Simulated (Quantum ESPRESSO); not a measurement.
**Fields calculation, with input and output: MoSe3 (part 2 of 2)**

The same run, continued: MoSe3 (P4/mmm, 4 atoms in the cell); Kohn-Sham DFT of a periodic cell, revPBE, SSSP 1.3 efficiency PBE, no spin polarisation (Quantum ESPRESSO 7.5); cutoff 816.34 eV, 6×6×6 k-mesh, fermi-dirac of 0.136 eV. The structure was made by swapping elements on the sites of another compound; it need not be a known phase.

Output, continued
```
   -51.4078 -25.4453 -25.4436 -25.4389  -3.4865  -3.3362  -3.3284   3.5072
     5.6766   6.2704   6.2876   7.0895   7.0932   7.3286   9.2029   9.7433
     9.9731  11.0607  11.6570  11.7019  12.1083  14.6315  14.9401  17.3981

          k = 0.1667 0.1667 0.0000 (  4513 PWs)   bands (ev):

   -51.4080 -25.4414 -25.4414 -25.4385  -5.1836  -2.4492  -2.1983   4.4969
     4.8879   5.6555   6.6546   7.5217   8.1019   9.0860   9.3997   9.5853
    10.0792  10.1361  10.3782  10.7383  10.8567  11.9983  17.5314  17.5778

          k = 0.1667 0.1667 0.1658 (  4498 PWs)   bands (ev):

   -51.4080 -25.4413 -25.4412 -25.4399  -5.0389  -2.4361  -2.4168   4.0836
     5.6717   5.7002   6.6178   6.6222   8.1592   9.0742   9.3984   9.4106
     9.5965  10.4201  10.4335  11.3146  11.3222  12.4917  16.6169  17.2700

          k = 0.1667 0.1667 0.3316 (  4494 PWs)   bands (ev):

   -51.4079 -25.4426 -25.4410 -25.4409  -4.6398  -3.0222  -2.3498   4.1442
     5.5218   5.6547   6.1750   7.0872   7.3990   8.5890   9.5479   9.8705
     9.9185  10.2962  10.5717  11.2459  11.8801  13.9893  15.2150  17.1472

          k = 0.1667 0.1667-0.4973 (  4486 PWs)   bands (ev):

   -51.4079 -25.4440 -25.4408 -25.4408  -4.2661  -3.4887  -2.3150   4.6279
     4.9263   5.2882   6.2259   7.0271   7.8707   8.3551   9.5988   9.6997
     9.7094  10.6664  10.8205  11.3453  11.7810  14.2781  15.6113  16.7837

          k = 0.1667 0.3333 0.0000 (  4516 PWs)   bands (ev):

   -51.4079 -25.4443 -25.4411 -25.4382  -4.7658  -3.0433  -2.1870   4.6308
     5.1410   5.7230   6.3204   7.0075   7.7576   8.3178   9.3015   9.7315
     9.8829  10.2428  10.7649  11.2776  11.4445  13.5443  16.2515  17.3364

          k = 0.1667 0.3333 0.1658 (  4497 PWs)   bands (ev):

   -51.4079 -25.4442 -25.4409 -25.4395  -4.6330  -3.0129  -2.3613   4.1398
     5.5085   5.6607   6.1580   7.0915   7.3895   8.5702   9.5453   9.8883
     9.9045  10.2962  10.5834  11.2370  11.8946  14.0175  15.1990  17.1417

          k = 0.1667 0.3333 0.3316 (  4501 PWs)   bands (ev):

   -51.4078 -25.4438 -25.4422 -25.4406  -4.2658  -3.0497  -2.7188   3.9618
     4.7695   5.6248   6.1984   6.9543   7.7592   9.0117   9.4839   9.7611
    10.2276  10.5549  10.6474  11.4824  11.8959  13.6920  15.6007  17.7718

          k = 0.1667 0.3333-0.4973 (  4504 PWs)   bands (ev):

   -51.4078 -25.4437 -25.4436 -25.4405  -3.9056  -3.3669  -2.7763   4.0435
     4.4889   5.3215   5.9740   7.3057   8.0021   9.1491   9.2374   9.9793
    10.2444  10.6259  10.9198  11.6048  11.6156  13.1684  17.0282  17.0668

          k = 0.1667-0.5000 0.0000 (  4496 PWs)   bands (ev):

   -51.4079 -25.4458 -25.4409 -25.4380  -4.3728  -3.5458  -2.1522   4.9979
     5.2255   5.2997   6.3068   6.7951   7.6743   8.2270   8.9863   9.7797
     9.8997   9.9966  11.1567  11.5520  11.8112  15.0617  15.1003  16.6944

          k = 0.1667-0.5000 0.1658 (  4502 PWs)   bands (ev):

   -51.4079 -25.4456 -25.4408 -25.4394  -4.2485  -3.4898  -2.3251   4.6295
     4.9215   5.2721   6.2109   6.9989   7.8866   8.3368   9.6094   9.6715
     9.7183  10.6500  10.8363  11.3625  11.7971  14.2599  15.6196  16.8219

          k = 0.1667-0.5000 0.3316 (  4496 PWs)   bands (ev):

   -51.4078 -25.4453 -25.4421 -25.4405  -3.8941  -3.3717  -2.7810   4.0393
     4.4946   5.3153   5.9651   7.2915   8.0247   9.1390   9.2285   9.9746
    10.2592  10.6138  10.9089  11.6103  11.6428  13.1442  16.9999  17.1048

          k = 0.1667-0.5000-0.4973 (  4512 PWs)   bands (ev):

   -51.4078 -25.4451 -25.4434 -25.4403  -3.4254  -3.3090  -3.3022   3.6734
     4.6637   5.3875   5.3924   8.1384   8.1547   8.5782   9.3240   9.7824
    10.0209  11.0963  11.5301  11.5618  11.8865  12.4145  17.5196  17.8284

          k = 0.3333 0.3333 0.0000 (  4510 PWs)   bands (ev):

   -51.4079 -25.4440 -25.4439 -25.4379  -4.3759  -3.0714  -2.6346   4.1587
     5.3652   5.5140   6.5924   6.8965   7.4156   8.4728   8.6479   9.7159
    10.6197  10.7556  10.8950  11.3452  11.3675  14.5673  16.0936  16.2582

          k = 0.3333 0.3333 0.1658 (  4504 PWs)   bands (ev):

   -51.4078 -25.4438 -25.4438 -25.4392  -4.2606  -3.0440  -2.7214   3.9541
     4.7667   5.6217   6.1768   6.9265   7.7676   9.0211   9.4701   9.7657
    10.2187  10.5780  10.6588  11.4921  11.8927  13.6645  15.6249  17.7859

          k = 0.3333 0.3333 0.3316 (  4512 PWs)   bands (ev):

   -51.4078 -25.4435 -25.4434 -25.4419  -3.9461  -2.9912  -2.9874   3.6697
     4.8161   4.8264   5.0083   8.2880   8.3231   9.8056   9.8121   9.8619
    10.2530  10.4481  10.4837  11.8832  11.8858  12.0494  16.9519  17.9054

          k = 0.3333 0.3333-0.4973 (  4504 PWs)   bands (ev):

   -51.4077 -25.4433 -25.4433 -25.4432  -3.6325  -3.2889  -2.9582   3.7935
     4.2480   4.5379   4.9850   8.5658   8.9445   9.6568   9.8409  10.0886
    10.4249  10.7334  10.9261  11.0156  11.4403  11.9613  18.1254  18.5404

          k = 0.3333-0.5000 0.0000 (  4480 PWs)   bands (ev):

   -51.4078 -25.4454 -25.4438 -25.4377  -3.9901  -3.4044  -2.7237   3.9079
     5.4483   5.7899   6.4134   6.7598   7.3225   8.0067   9.0406  10.0712
    10.2757  10.6451  10.9785  11.6760  11.7063  14.8757  15.3801  16.6537

          k = 0.3333-0.5000 0.1658 (  4510 PWs)   bands (ev):

   -51.4078 -25.4452 -25.4436 -25.4391  -3.8915  -3.3679  -2.7777   4.0361
     4.4812   5.3094   5.9537   7.2787   7.9865   9.1807   9.2068   9.9846
    10.2617  10.6520  10.9216  11.6052  11.6274  13.1232  17.0415  17.0695

          k = 0.3333-0.5000 0.3316 (  4508 PWs)   bands (ev):

   -51.4077 -25.4449 -25.4433 -25.4417  -3.6239  -3.2922  -2.9596   3.7942
     4.2424   4.5257   4.9904   8.5374   8.9616   9.6406   9.8469  10.1074
    10.3984  10.7558  10.9445  11.0206  11.4316  11.9368  18.1066  18.5512

          k = 0.3333-0.5000-0.4973 (  4516 PWs)   bands (ev):

   -51.4077 -25.4447 -25.4431 -25.4430  -3.2945  -3.2529  -3.2483   3.5957
     4.0584   4.5644   4.5822   9.3520   9.3655   9.6413   9.8045   9.8626
    10.5361  10.6767  11.1705  11.2576  11.2642  11.3794  18.9139  18.9691

          k =-0.5000-0.5000 0.0000 (  4500 PWs)   bands (ev):

   -51.4078 -25.4452 -25.4452 -25.4376  -3.4754  -3.3286  -3.3286   3.5010
     5.6293   6.2634   6.2634   7.0660   7.0660   7.3153   9.2457   9.7587
     9.9809  11.1137  11.6785  11.6785  12.1150  14.5747  14.8759  17.4991

          k =-0.5000-0.5000 0.1658 (  4512 PWs)   bands (ev):

   -51.4078 -25.4451 -25.4451 -25.4389  -3.4160  -3.3032  -3.3032   3.6640
     4.6403   5.3844   5.3844   8.1168   8.1168   8.5484   9.3631   9.7952
    10.0229  11.1479  11.5454  11.5454  11.9008  12.3716  17.4450  17.9117

          k =-0.5000-0.5000 0.3316 (  4512 PWs)   bands (ev):

   -51.4077 -25.4447 -25.4447 -25.4415  -3.2888  -3.2509  -3.2509   3.5894
     4.0413   4.5796   4.5796   9.3360   9.3360   9.6687   9.8140   9.8687
    10.4905  10.6521  11.2186  11.2526  11.2526  11.4114  18.9758  18.9758

          k =-0.5000-0.5000-0.4973 (  4552 PWs)   bands (ev):

   -51.4077 -25.4445 -25.4445 -25.4428  -3.2239  -3.2239  -3.2204   3.1944
     4.2666   4.2890   4.2890   9.8822   9.9011   9.9205   9.9205   9.9330
     9.9991  11.0424  11.0424  11.0917  11.1925  11.2551  18.8670  18.9649

     the Fermi energy is     9.9199 ev

!    total energy              =    -267.84322950 Ry
     estimated scf accuracy    <          1.2E-10 Ry
     smearing contrib. (-TS)   =      -0.02822418 Ry
     internal energy E=F+TS    =    -267.81500533 Ry

     The total energy is F=E-TS. E is the sum of the following terms:
     one-electron contribution =     -45.87548719 Ry
     hartree contribution      =      36.77687409 Ry
     xc contribution           =    -104.44644769 Ry
     ewald contribution        =    -154.26994454 Ry

     convergence has been achieved in  13 iterations

     Forces acting on atoms (cartesian axes, Ry/au):

     atom    1 type  1   force =     0.00000000    0.00000000    0.00000000
     atom    2 type  2   force =     0.00000000    0.00000000    0.00000000
     atom    3 type  2   force =     0.00000000    0.00000000    0.00000000
     atom    4 type  2   force =     0.00000000    0.00000000    0.00000000

     Total force =     0.000000     Total SCF correction =     0.000000

     Computing stress (Cartesian axis) and pressure

          total   stress  (Ry/bohr**3)                   (kbar)     P=      -79.86
  -0.00054950   0.00000000   0.00000000          -80.83        0.00        0.00
   0.00000000  -0.00054950   0.00000000            0.00      -80.83        0.00
   0.00000000   0.00000000  -0.00052957            0.00        0.00      -77.90

=------------------------------------------------------------------------------=
   JOB DONE.
=------------------------------------------------------------------------------=
```

File pp_density.out
```
This program is part of the open-source Quantum ESPRESSO suite
     for quantum simulation of materials; please cite
         "P. Giannozzi et al., J. Phys.:Condens. Matter 21 395502 (2009);
         "P. Giannozzi et al., J. Phys.:Condens. Matter 29 465901 (2017);
         "P. Giannozzi et al., J. Chem. Phys. 152 154105 (2020);
          URL
     in publications or presentations arising from this work. More details at

     ./tmp/pwscf.save/

     IMPORTANT: XC functional enforced from input :
     Exchange-correlation= REVPBE
                           (   1   4   4   4   0   0   0)
     Any further DFT definition will be discarded
     Please, verify this is what you really want

     G-vector sticks info
     --------------------
     sticks:   dense  smooth     PW     G-vecs:    dense   smooth      PW
     Sum        2409    1313    385                89303    36025    5743

     Using Slab Decomposition

     Calling punch_plot, plot_num =   0
     Writing data to file  density.dat
     Reading data from file  density.dat

     Writing data to be plotted to file density.cube
     Plot Type: 3D                     Output format: Gaussian cube

=------------------------------------------------------------------------------=
   JOB DONE.
=------------------------------------------------------------------------------=
```

File pp_potential.out
```
This program is part of the open-source Quantum ESPRESSO suite
     for quantum simulation of materials; please cite
         "P. Giannozzi et al., J. Phys.:Condens. Matter 21 395502 (2009);
         "P. Giannozzi et al., J. Phys.:Condens. Matter 29 465901 (2017);
         "P. Giannozzi et al., J. Chem. Phys. 152 154105 (2020);
          URL
     in publications or presentations arising from this work. More details at

     ./tmp/pwscf.save/

     IMPORTANT: XC functional enforced from input :
     Exchange-correlation= REVPBE
                           (   1   4   4   4   0   0   0)
     Any further DFT definition will be discarded
     Please, verify this is what you really want

     G-vector sticks info
     --------------------
     sticks:   dense  smooth     PW     G-vecs:    dense   smooth      PW
     Sum        2409    1313    385                89303    36025    5743

     Using Slab Decomposition

     Calling punch_plot, plot_num =  11
     Writing data to file  potential.dat
     Reading data from file  potential.dat

     Writing data to be plotted to file potential.cube
     Plot Type: 3D                     Output format: Gaussian cube

=------------------------------------------------------------------------------=
   JOB DONE.
=------------------------------------------------------------------------------=
```

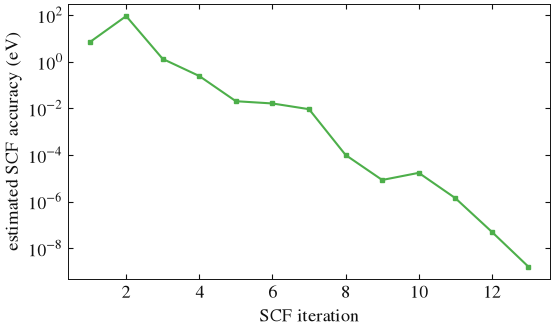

Fig. 1: Convergence of the self-consistent field: estimated SCF accuracy against the iteration. The field takes 13 iterations in all.

The run was set up as follows.

Input
```
&CONTROL
  calculation = 'scf'
  prefix = 'pwscf'
  outdir = './tmp'
  pseudo_dir = './pseudo'
  tprnfor = .true.
  tstress = .true.
  disk_io = 'low'
/
&SYSTEM
  ibrav = 0
  nat = 4
  ntyp = 2
  ecutwfc = 60
  ecutrho = 440
  nbnd = 24
  input_dft = 'revpbe'
  occupations = 'smearing'
  smearing = 'fd'
  degauss = 0.00999582
/
&ELECTRONS
  conv_thr = 8d-10
  electron_maxstep = 120
  mixing_beta = 0.5
/
ATOMIC_SPECIES
Mo    95.9500 Mo_ONCV_PBE-1.0.oncvpsp.upf
Se    78.9710 Se_pbe_v1.uspp.F.UPF
CELL_PARAMETERS angstrom
   4.3895381800    0.0000000000    0.0000000000
   0.0000000000    4.3895381800    0.0000000000
   0.0000000000    0.0000000000    4.4130286000
ATOMIC_POSITIONS crystal
Mo     0.0000000000    0.0000000000    0.0000000000
Se     0.0000000000    0.5000000000    0.5000000000
Se     0.5000000000    0.0000000000    0.5000000000
Se     0.5000000000    0.5000000000    0.0000000000
K_POINTS automatic
6 6 6 0 0 0
```

File pp_density.in
```
&INPUTPP
  prefix = 'pwscf'
  outdir = './tmp'
  filplot = 'density.dat'
  plot_num = 0
/
&PLOT
  nfile = 1
  filepp(1) = 'density.dat'
  iflag = 3
  output_format = 6
  fileout = 'density.cube'
/
```

File pp_potential.in
```
&INPUTPP
  prefix = 'pwscf'
  outdir = './tmp'
  filplot = 'potential.dat'
  plot_num = 11
/
&PLOT
  nfile = 1
  filepp(1) = 'potential.dat'
  iflag = 3
  output_format = 6
  fileout = 'potential.cube'
/
```

File pp_potential_ks.in
```
&INPUTPP
  prefix = 'pwscf'
  outdir = './tmp'
  filplot = 'potential_ks.dat'
  plot_num = 1
/
&PLOT
  nfile = 1
  filepp(1) = 'potential_ks.dat'
  iflag = 3
  output_format = 6
  fileout = 'potential_ks.cube'
/
```

Launch command:
```bash
OMP_NUM_THREADS=1 pw.x -in pw.in > pw.out
OMP_NUM_THREADS=1 pp.x -in pp_density.in > pp_density.out
OMP_NUM_THREADS=1 pp.x -in pp_potential.in > pp_potential.out
OMP_NUM_THREADS=1 pp.x -in pp_potential_ks.in > pp_potential_ks.out
```

Results in brief

```csv
quantity,value
outcome,converged
space group (tolerance 0.01 Å),P4/mmm (123)
electrons treated,32
free energy,−3644.1928 eV
Fermi energy,9.920 eV
gap on the k-point mesh,none (metallic)
pressure,−7.99 GPa
largest force (length of the vector),under 0.001 eV/Å
hardware,"1 thread of AMD EPYC (Zen 5), 16 GiB of memory available, shared host"
wall time,44 s
peak memory,0.42 GiB
```

Notes

Further notes kept with the run: potentials made for another functional. Points of doubt noted for this run: potentials made for another functional. The cell is under a tension of 8.0 GPa at this level, so it is not at its volume of zero pressure.
